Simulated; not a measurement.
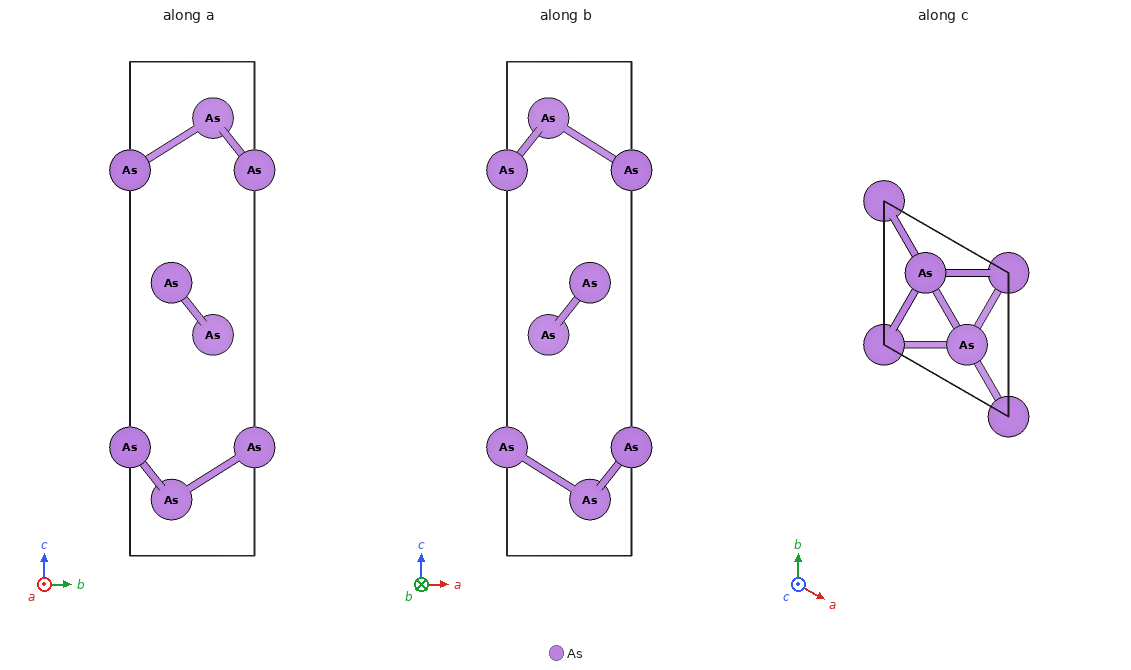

Shown here is a ball-and-stick view of the crystal, taken along the a axis, along the b axis and along the c axis. The conventional unit cell is outlined; an atom on or near a face, edge or corner is repeated at each equivalent position.

Bonding distances used: As–As up to 2.76 Å (cut-off distances).

The composition is As.

**Give the coordination environment of As.**

Each As has three As in a trigonal pyramidal arrangement.

**What extended units do the bonds make?**

The contacts within bonding distance build As layers parallel to (001).

Origin of the cell: a structure type known for this element. It was relaxed at fixed volume with DFT r2SCAN, scalar-relativistic, plane waves, PAW.

A run of the r2SCAN fixed-volume relaxation behind this (2 atoms in its input) took 10 s of wall time on 8 threads (processor not recorded). The program was a development build.
